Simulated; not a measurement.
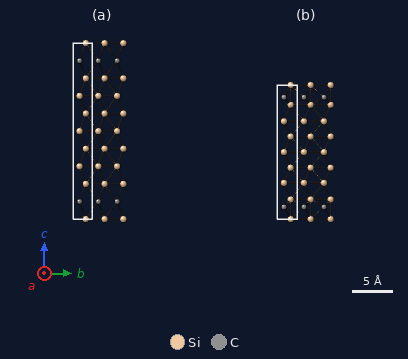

The structure of solid Si$_{4}$C (a generated structure, set up in P-6m2) (coarse preliminary run) before (left) and after (right) a relaxation, at one scale.

Style: ball-and-stick. Shown: the cell of the calculation, repeated 1 × 3 × 1 with one cell outlined, along the a axis.

Theory: DFT PBE, scalar-relativistic, plane waves, PAW. Settings: plane-wave cutoff 420 eV; k-point mesh 6 × 6 × 1; occupations gaussian; smearing width 0.1 eV; no spin polarisation; cell and atoms relaxed; force threshold 0.04 eV/Å; at most 70 steps.

### Summarise the run.

After 17 accepted moves (19 points after the start) the energy has fallen by 814 meV per atom. The largest force component goes from 1.5 to 0.013 eV/Å. The pressure goes from −9.63 to 0.05 GPa. At 2 points the geometry stayed and the basis and grid were re-selected for the new cell (energy shift of 0.8 meV per atom at most each time). The largest moves relative to the cell, 0.91 Å, are those of Si atoms. Largest moves by element: Si 0.91 Å, C 0.16 Å. Cell: a = b 2.756 → 2.938 Å (+6.6 %), c 22.370 → 17.034 Å (−23.9 %). Volume −13.5 %. Near-neighbour distances that change, for instance: Si–Si 4.474 → 2.494 Å, C–Si 2.745 → 1.945 Å, C–Si 2.745 → 2.292 Å, Si–Si 2.756 → 2.938 Å. Bond angles that change, for instance: Si–Si–Si 109.1° → 98.2°, Si–Si–Si 109.1° → 98.9°, Si–Si–Si 60.3° → 69.7°. The space group stays P-6m2 (No. 187).

Limits of the set-up: the k-point mesh may be coarse for a cell with partly filled bands.

The PBE cell relaxation behind this (10 atoms in its input) took 43 s on one thread of Intel Xeon Platinum 8488C (Sapphire Rapids), with a peak memory of 0.41 GiB. Command: `dft run input.yaml --threads 1 --pin off --max-ram 2560MiB --backend cpu --events-out ev --progress --plain --runs-dir out`. The host was shared, and the program was a development build.
